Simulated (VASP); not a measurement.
Geometry relaxation of CdTe

- system: CdTe (F-43m, 2 atoms in the cell)
- method: Kohn-Sham DFT of a periodic cell, PBEsol, VASP PAW PBE potentials, recommended, no spin polarisation (VASP 6.6.1)

The structure was built on a prototype by a generator; it need not be a known phase.

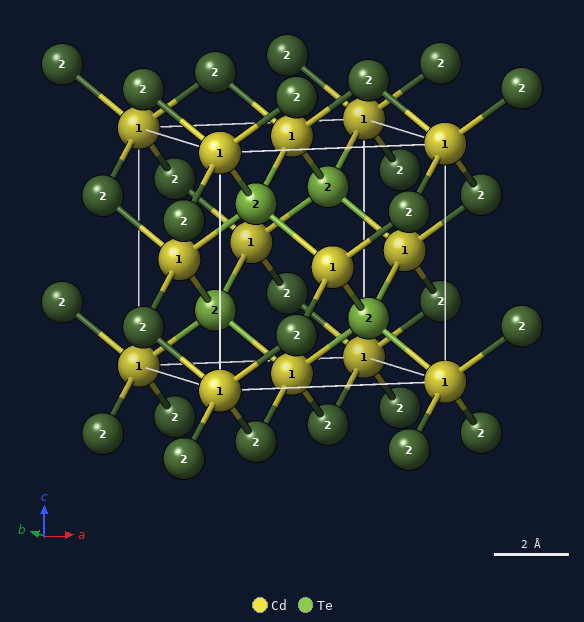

**Figure 1.** The input geometry (ball-and-stick view of the cell 4 times as large as that of the calculation, set on its symmetry axes, seen slightly off an axis; neighbours outside the cell are drawn fainter; atoms are numbered from 1 in the order of the input). Near neighbours in the crystal (not all of them lie inside the picture): Cd has 4 Te at 2.81 Å; Te has 4 Cd at 2.81 Å.

### INCAR
```
  ALGO = Normal
  EDIFF = 1E-6
  EDIFFG = -0.005
  ENCUT = 600
  GGA = PS
  IBRION = 2
  ISIF = 3
  ISMEAR = 0
  LASPH = T
  LCHARG = F
  LREAL = F
  LWAVE = F
  NELM = 120
  NSW = 60
  PREC = Accurate
  SIGMA = 0.02
```

### KPOINTS
```
k-points
0
Gamma
  10 10 10
```

### POSCAR
```
CdTe
1.0
    0.0000000000      3.2500000000      3.2500000000
    3.2500000000      0.0000000000      3.2500000000
    3.2500000000      3.2500000000      0.0000000000
Cd Te
1 1
Direct
    0.0000000000      0.0000000000      0.0000000000
    0.2500000000      0.2500000000      0.2500000000
```

Command:
```bash
cat potpaw_PBE.64/Cd/POTCAR potpaw_PBE.64/Te/POTCAR > POTCAR
mpirun -np 1 vasp_std > vasp.out
```

### OSZICAR
```
N       E                     dE             d eps       ncg     rms          rms(c)
DAV:   1     0.109611257125E+03    0.10961E+03   -0.91400E+03  1230   0.135E+03
DAV:   2    -0.110934583739E+01   -0.11072E+03   -0.10640E+03  1357   0.288E+02
DAV:   3    -0.569910593884E+01   -0.45898E+01   -0.45735E+01  1502   0.607E+01
DAV:   4    -0.574517992251E+01   -0.46074E-01   -0.46069E-01  1619   0.538E+00
DAV:   5    -0.574550190414E+01   -0.32198E-03   -0.32198E-03  1497   0.361E-01    0.535E+00
DAV:   6    -0.550869985115E+01    0.23680E+00   -0.53868E-01  1377   0.102E+01    0.449E+00
DAV:   7    -0.549138960473E+01    0.17310E-01   -0.11019E-01  1392   0.252E+00    0.183E+00
DAV:   8    -0.549038748122E+01    0.10021E-02   -0.96271E-03  1267   0.137E+00    0.532E-01
DAV:   9    -0.549034690547E+01    0.40576E-04   -0.79426E-04  1452   0.336E-01    0.117E-01
DAV:  10    -0.549037730683E+01   -0.30401E-04   -0.11650E-04  1297   0.116E-01    0.553E-02
DAV:  11    -0.549040150884E+01   -0.24202E-04   -0.46761E-05  1275   0.442E-02    0.313E-02
DAV:  12    -0.549039974895E+01    0.17599E-05   -0.48196E-06  1457   0.167E-02    0.170E-02
DAV:  13    -0.549039968820E+01    0.60755E-07   -0.33831E-07   706   0.442E-03
   1 F= -.54903997E+01 E0= -.54903997E+01  d E =-.549040E+01
       N       E                     dE             d eps       ncg     rms          rms(c)
DAV:   1    -0.549154307938E+01   -0.11433E-02   -0.22757E-02  1362   0.199E+00    0.245E-01
DAV:   2    -0.549054848345E+01    0.99460E-03   -0.27240E-03  1317   0.830E-01    0.787E-02
DAV:   3    -0.549044893870E+01    0.99545E-04   -0.25409E-04  1282   0.172E-01    0.653E-02
DAV:   4    -0.549043723550E+01    0.11703E-04   -0.26621E-05  1327   0.441E-02    0.124E-02
DAV:   5    -0.549043706104E+01    0.17446E-06   -0.29054E-06  1152   0.228E-02
   2 F= -.54904371E+01 E0= -.54904371E+01  d E =-.373728E-04
```

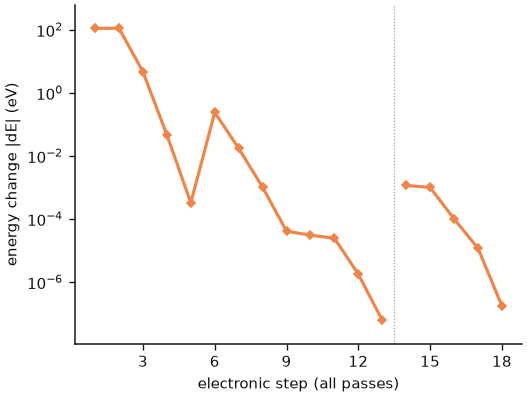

**Figure 2.** Convergence of the self-consistent field: energy change |dE| against the electronic step. Each stretch between dotted lines is the SCF of one geometry step of a relaxation. The 2 ionic steps take 5 to 13 electronic steps each. The density is held fixed in the first few steps, and dE rises again when its update begins.

### Parts of OUTCAR
```
EDIFF = 1E-6
   EDIFFG = -0.005
   ENCUT = 600
   GGA = PS
   IBRION = 2
   ISIF = 3
   ISMEAR = 0
   LASPH = T
   LREAL = F
   NELM = 120
   NSW = 60
   PREC = Accurate

 ion  position               nearest neighbor table
   1  0.000  0.000  0.000-   2 2.81   2 2.81   2 2.81   2 2.81
   2  0.250  0.250  0.250-   1 2.81   1 2.81   1 2.81   1 2.81

  LATTYP: Found a face centered cubic cell.
 ALAT       =     6.5000000000

  Lattice vectors:

 A1 = (   0.0000000000,   3.2500000000,   3.2500000000)
 A2 = (   3.2500000000,   0.0000000000,   3.2500000000)
 A3 = (   3.2500000000,   3.2500000000,   0.0000000000)

Analysis of symmetry for initial positions (statically):
=====================================================================
 Subroutine PRICEL returns:
 Original cell was already a primitive cell.

 Routine SETGRP: Setting up the symmetry group for a
 face centered cubic supercell.

 Subroutine GETGRP returns: Found 24 space group operations
 (whereof 24 operations were pure point group operations)
 out of a pool of 48 trial point group operations.

The static configuration has the point symmetry T_d .

Analysis of symmetry for dynamics (positions and initial velocities):
=====================================================================
 Subroutine PRICEL returns:
 Original cell was already a primitive cell.

 Routine SETGRP: Setting up the symmetry group for a
 face centered cubic supercell.

 Subroutine GETGRP returns: Found 24 space group operations
 (whereof 24 operations were pure point group operations)
 out of a pool of 48 trial point group operations.

The dynamic configuration has the point symmetry T_d .

 Subroutine INISYM returns: Found 24 space group operations
 (whereof 24 operations are pure point group operations),
 and found     1 'primitive' translations

----------------------------------------------------------------------------------------

                                     Primitive cell

  volume of cell :      68.6562

  direct lattice vectors                    reciprocal lattice vectors
     0.000000000  3.250000000  3.250000000    -0.153846154  0.153846154  0.153846154
     3.250000000  0.000000000  3.250000000     0.153846154 -0.153846154  0.153846154
     3.250000000  3.250000000  0.000000000     0.153846154  0.153846154 -0.153846154

  length of vectors
     4.596194078  4.596194078  4.596194078     0.266469355  0.266469355  0.266469355

  position of ions in fractional coordinates (direct lattice)
     0.000000000  0.000000000  0.000000000
     0.250000000  0.250000000  0.250000000

  ion indices of the primitive-cell ions
   primitive index   ion index
                 1           1
                 2           2

----------------------------------------------------------------------------------------

 KPOINTS: k-points

Automatic generation of k-mesh.
 Grid dimensions read from file:
 generate k-points for:   10   10   10

 Generating k-lattice:

  Cartesian coordinates                     Fractional coordinates (reciprocal lattice)
    -0.015384615  0.015384615  0.015384615     0.100000000  0.000000000  0.000000000
     0.015384615 -0.015384615  0.015384615     0.000000000  0.100000000  0.000000000
     0.015384615  0.015384615 -0.015384615     0.000000000  0.000000000  0.100000000

  Length of vectors
     0.026646936  0.026646936  0.026646936

  Shift w.r.t. Gamma in fractional coordinates (k-lattice)
     0.000000000  0.000000000  0.000000000

 Subroutine IBZKPT returns following result:
 ===========================================

 Found     47 irreducible k-points:

 Following reciprocal coordinates:
            Coordinates               Weight
  0.000000  0.000000  0.000000      1.000000
  0.100000  0.000000  0.000000      8.000000
  0.200000  0.000000  0.000000      8.000000
  0.300000  0.000000  0.000000      8.000000
  0.400000  0.000000  0.000000      8.000000
  0.500000  0.000000  0.000000      4.000000
  0.100000  0.100000  0.000000      6.000000
  0.200000  0.100000  0.000000     24.000000
  0.300000  0.100000  0.000000     24.000000
  0.400000  0.100000  0.000000     24.000000
  0.500000  0.100000  0.000000     24.000000
 -0.400000  0.100000  0.000000     24.000000
 -0.300000  0.100000  0.000000     24.000000
 -0.200000  0.100000  0.000000     24.000000
 -0.100000  0.100000  0.000000     12.000000
  0.200000  0.200000  0.000000      6.000000
  0.300000  0.200000  0.000000     24.000000
  0.400000  0.200000  0.000000     24.000000
  0.500000  0.200000  0.000000     24.000000
 -0.400000  0.200000  0.000000     24.000000
 -0.300000  0.200000  0.000000     24.000000
 -0.200000  0.200000  0.000000     12.000000
  0.300000  0.300000  0.000000      6.000000
  0.400000  0.300000  0.000000     24.000000
 [... further k-points ...]
   k-points           NKPTS =     47   k-points in BZ     NKDIM =     47   number of bands    NBANDS=     13
   number of dos      NEDOS =    301   number of ions     NIONS =      2
   total plane-waves  NPLWV =  64000
   dimension x,y,z NGX =    40 NGY =   40 NGZ =   40
   dimension x,y,z NGXF=    80 NGYF=   80 NGZF=   80
   ions per type =               1   1
   NGX,Y,Z   is equivalent  to a cutoff of  14.47, 14.47, 14.47 a.u.
   NGXF,Y,Z  is equivalent  to a cutoff of  28.94, 28.94, 28.94 a.u.
 SYSTEM =  unknown system
   PREC   = accura    normal or accurate (medium, high low for compatibility)
   ISTART =      0    job   : 0-new  1-cont  2-samecut
   ICHARG =      2    charge: 1-file 2-atom 10-const
   ISPIN  =      1    spin polarized calculation?
   LNONCOLLINEAR =      F non collinear calculations
   LSORBIT =      F    spin-orbit coupling
   LASPH  =      T    aspherical Exc in radial PAW
   ENCUT  =  600.0 eV  44.10 Ry    6.64 a.u.   9.18  9.18  9.18*2*pi/ulx,y,z
   NELM   =    120;   NELMIN=  2; NELMDL= -5     # of ELM steps
   EDIFF  = 0.1E-05   stopping-criterion for ELM
   LREAL  =      F    real-space projection
   EDIFFG = -.5E-02   stopping-criterion for IOM
   NSW    =     60    number of steps for IOM
   IBRION =      2    ionic relax: 0-MD 1-quasi-New 2-CG
   NFREE  =      1    steps in history (QN), initial steepest desc. (CG)
   ISIF   =      3    stress and relaxation
   ISYM   =      2    0-nonsym 1-usesym 2-fastsym
   POTIM  = 0.5000    time-step for ionic-motion
   TEBEG  =    0.0;   TEEND  =   0.0 temperature during run
   PSTRESS=    0.0 pullay stress
   NELECT =      18.0000    total number of electrons
   NUPDOWN=      -1.0000    fix difference up-down
   EMIN   =  10.00;   EMAX   =-10.00  energy-range for DOS
   EFERMI =   0.00;   METHOD = LEGACY
   ISMEAR =     0;   SIGMA  =   0.02  broadening in eV -4-tet -1-fermi 0-gaus
   EFERMI_NEDOS =   21; number of points for ismear=-14 and -15
   IALGO  =     38    algorithm
   IMIX   =      4    mixing-type and parameters
     AMIX     =   0.40;   BMIX     =  1.00
     AMIX_MAG =   1.60;   BMIX_MAG =  1.00
  volume/ion in A,a.u.               =      34.33       231.66
  Fermi-wavevector in a.u.,A,eV,Ry     =   1.047785  1.980027 14.937211  1.097854
  Thomas-Fermi vector in A             =   2.182680
   LORBIT       =      0    0 simple, 1 ext, 2 COOP (PROOUT), +10 PAW based schemes
   GGA     = PS    functional components
   LHFCALC =     F    Hartree Fock is set to
   AEXX    =    0.0000 exact exchange contribution
   IVDW    =     0    specifies the selected vdW correction
   LEPSILON=     F    determine dielectric tensor
   LRPA    =     F    only Hartree local field effects (RPA)
 conjugate gradient relaxation of ions
 non-spin polarized calculation
 Gauss-broadening in eV      SIGMA  =   0.02
  energy-cutoff  :      600.00
  volume of cell :       68.66
 maximum number of plane-waves:      2307
 NGX is ok and might be reduce to    40
   NGX = 19   NGY = 19   NGZ = 19

--------------------------------------- Ionic step        1  -------------------------------------------

 number of electron      17.9999998 magnetization

 Free energy of the ion-electron system (eV)
  ---------------------------------------------------
  ext. energy  EPLUGINS =         0.00000000
  ---------------------------------------------------
  free energy    TOTEN  =        -5.49039969 eV

  energy without entropy =       -5.49039969  energy(sigma->0) =       -5.49039969

------------------------ aborting loop because EDIFF is reached ----------------------------------------

  FORCE on cell =-STRESS in cart. coord.  units (eV):
  Direction    XX          YY          ZZ          XY          YZ          ZX
  --------------------------------------------------------------------------------------
  -------------------------------------------------------------------------------------
  Total       -0.0352580     -0.0352580     -0.0352580      0.0000000      0.0000000     -0.0000000
  in kB       -0.8227888     -0.8227888     -0.8227888      0.0000000      0.0000000     -0.0000000
  external PRESSURE =      -0.8227888 kB  Pullay stress =       0.0000000 kB

 VOLUME and BASIS-vectors are now :
 -----------------------------------------------------------------------------
  energy-cutoff  :      600.00
  volume of cell :       68.66
      direct lattice vectors                 reciprocal lattice vectors
     0.000000000  3.250000000  3.250000000    -0.153846154  0.153846154  0.153846154
     3.250000000  0.000000000  3.250000000     0.153846154 -0.153846154  0.153846154
     3.250000000  3.250000000  0.000000000     0.153846154  0.153846154 -0.153846154

 POSITION                                       TOTAL-FORCE (eV/Angst)
 -----------------------------------------------------------------------------------
      0.00000      0.00000      0.00000         0.000000      0.000000      0.000000
      1.62500      1.62500      1.62500        -0.000000     -0.000000     -0.000000
 -----------------------------------------------------------------------------------
    total drift:                               -0.000000     -0.000000     -0.000000

  FREE ENERGIE OF THE ION-ELECTRON SYSTEM (eV)
  ---------------------------------------------------
  free  energy   TOTEN  =        -5.4903996882 eV

  energy  without entropy=       -5.4903996882  energy(sigma->0) =       -5.49039969

--------------------------------------- Ionic step        2  -------------------------------------------

 number of electron      17.9999998 magnetization

 Free energy of the ion-electron system (eV)
  ---------------------------------------------------
  ext. energy  EPLUGINS =         0.00000000
  ---------------------------------------------------
  free energy    TOTEN  =        -5.49043706 eV

  energy without entropy =       -5.49043706  energy(sigma->0) =       -5.49043706

 E-fermi :   2.2761     XC(G=0):  -8.7537     alpha+bet : -7.3824

 val. band max:        2.1537642575   @ k =   0.0000   0.0000   0.0000
 cond. band min:       2.7982203388   @ k =   0.0000   0.0000   0.0000
 fundamental gap:      0.6444560813
 Fermi energy:         2.2760734068

 k-point     1 :       0.0000    0.0000    0.0000
  band No.  band energies     occupation
      1      -9.0230      2.00000
      2      -6.0791      2.00000
      3      -6.0791      2.00000
      4      -6.0791      2.00000
      5      -5.8185      2.00000
      6      -5.8185      2.00000
      7       2.1538      2.00000
      8       2.1538      2.00000
      9       2.1538      2.00000
     10       2.7982      0.00000
     11       6.7049      0.00000
     12       6.7049      0.00000
     13       6.7049      0.00000

 k-point     2 :       0.1000    0.0000    0.0000
  band No.  band energies     occupation
      1      -8.9848      2.00000
      2      -6.0718      2.00000
      3      -6.0718      2.00000
      4      -6.0511      2.00000
      5      -5.8192      2.00000
      6      -5.8192      2.00000
      7       1.2064      2.00000
      8       2.0626      2.00000
      9       2.0626      2.00000
     10       3.5346      0.00000
     11       6.6468      0.00000
     12       6.8470      0.00000
     13       6.8470      0.00000

 k-point     3 :       0.2000    0.0000    0.0000
  band No.  band energies     occupation
      1      -8.8843      2.00000
      2      -6.0537      2.00000
      3      -6.0537      2.00000
      4      -5.9593      2.00000
      5      -5.8197      2.00000
      6      -5.8197      2.00000
      7      -0.0156      2.00000
      8       1.8462      2.00000
      9       1.8462      2.00000
     10       4.0137      0.00000
     11       6.9915      0.00000
     12       7.1395      0.00000
     13       7.1395      0.00000

 k-point     4 :       0.3000    0.0000    0.0000
  band No.  band energies     occupation
      1      -8.7598      2.00000
      2      -6.0339      2.00000
      3      -6.0339      2.00000
      4      -5.8174      2.00000
      5      -5.8174      2.00000
      6      -5.7929      2.00000
      7      -1.1277      2.00000
      8       1.6116      2.00000
      9       1.6116      2.00000
     10       4.0248      0.00000
     11       7.3123      0.00000
     12       7.3123      0.00000
     13       7.9408      0.00000

 k-point     5 :       0.4000    0.0000    0.0000
  band No.  band energies     occupation
      1      -8.6601      2.00000
      2      -6.0204      2.00000
      3      -6.0204      2.00000
      4      -5.8124      2.00000
      5      -5.8124      2.00000
      6      -5.5861      2.00000
      7      -1.9587      2.00000
      8       1.4410      2.00000
      9       1.4410      2.00000
     10       3.9254      0.00000
     11       7.3112      0.00000
     12       7.3112      0.00000
     13       8.8653      0.00000

 [... the levels of 18 k-points are left out ...]

 k-point    24 :       0.4000    0.3000    0.0000
  band No.  band energies     occupation
      1      -8.5987      2.00000
      2      -5.9651      2.00000
      3      -5.9561      2.00000
      4      -5.8971      2.00000
      5      -5.7958      2.00000
      6      -5.5706      2.00000
      7      -1.5399      2.00000
      8       0.4515      2.00000
      9       0.6324      2.00000
     10       4.9328      0.00000
     11       5.4049      0.00000
     12       8.7926      0.00000
     13       9.5326      0.00000

 [... further k-points ...]

------------------------ aborting loop because EDIFF is reached ----------------------------------------

  FORCE on cell =-STRESS in cart. coord.  units (eV):
  Direction    XX          YY          ZZ          XY          YZ          ZX
  --------------------------------------------------------------------------------------
  -------------------------------------------------------------------------------------
  Total        0.0088256      0.0088256      0.0088256      0.0000000      0.0000000      0.0000000
  in kB        0.2064822      0.2064822      0.2064822      0.0000000      0.0000000      0.0000000
  external PRESSURE =       0.2064822 kB  Pullay stress =       0.0000000 kB

 VOLUME and BASIS-vectors are now :
 -----------------------------------------------------------------------------
  energy-cutoff  :      600.00
  volume of cell :       68.48
      direct lattice vectors                 reciprocal lattice vectors
    -0.000000000  3.247235972  3.247235972    -0.153977107  0.153977107  0.153977107
     3.247235972  0.000000000  3.247235972     0.153977107 -0.153977107  0.153977107
     3.247235972  3.247235972 -0.000000000     0.153977107  0.153977107 -0.153977107

 POSITION                                       TOTAL-FORCE (eV/Angst)
 -----------------------------------------------------------------------------------
      0.00000      0.00000      0.00000        -0.000000     -0.000000     -0.000000
      1.62362      1.62362      1.62362         0.000000      0.000000      0.000000
 -----------------------------------------------------------------------------------
    total drift:                               -0.000000     -0.000000     -0.000000

  FREE ENERGIE OF THE ION-ELECTRON SYSTEM (eV)
  ---------------------------------------------------
  free  energy   TOTEN  =        -5.4904370610 eV

  energy  without entropy=       -5.4904370610  energy(sigma->0) =       -5.49043706

 reached required accuracy - stopping structural energy minimisation
```

### CONTCAR
```
CdTe
   1.00000000000000
    -0.0000000000000000    3.2472359719406767    3.2472359719406767
     3.2472359719406767    0.0000000000000000    3.2472359719406767
     3.2472359719406767    3.2472359719406767   -0.0000000000000000
  Cd              Te
     1     1
Direct
     0.0000000000000000    0.0000000000000000    0.0000000000000000
     0.2500000000000000    0.2500000000000000    0.2500000000000000

  0.00000000E+00  0.00000000E+00  0.00000000E+00
  0.00000000E+00  0.00000000E+00  0.00000000E+00
```

### Trajectory as extended XYZ (Å, eV, eV/Å), 2 frames, from step=0 to step=1
```
2
Lattice="0.0000 3.2500 3.2500 3.2500 0.0000 3.2500 3.2500 3.2500 0.0000" Properties=species:S:1:pos:R:3:forces:R:3 step=0 energy=-5.49040
Cd    0.0000    0.0000    0.0000    0.0000   0.0000   0.0000
Te    1.6250    1.6250    1.6250    0.0000   0.0000   0.0000
2
Lattice="-0.0000 3.2472 3.2472 3.2472 0.0000 3.2472 3.2472 3.2472 -0.0000" Properties=species:S:1:pos:R:3:forces:R:3 step=1 energy=-5.49044
Cd    0.0000    0.0000    0.0000    0.0000   0.0000   0.0000
Te    1.6236    1.6236    1.6236    0.0000   0.0000   0.0000
```

### Summary

| quantity | value |
| --- | --- |
| outcome | converged |
| space group (tolerance 0.01 Å) | F-43m (216) |
| electrons treated | 18 |
| free energy | −5.4904 eV |
| Fermi energy | 2.276 eV |
| gap on the k-point mesh | 0.64 eV |
| pressure | 0.02 GPa |
| final volume | 68.48 Å³ |
| largest force (length of the vector) at the end | under 0.001 eV/Å |
| final cell | a = 4.592 Å, b = 4.592 Å, c = 4.592 Å, α = 60.00°, β = 60.00°, γ = 60.00° |
| hardware | 1 thread of Intel Xeon (Granite Rapids), 64 GiB of memory available, shared host |
| wall time | 49 s |
| peak memory | 0.27 GiB |
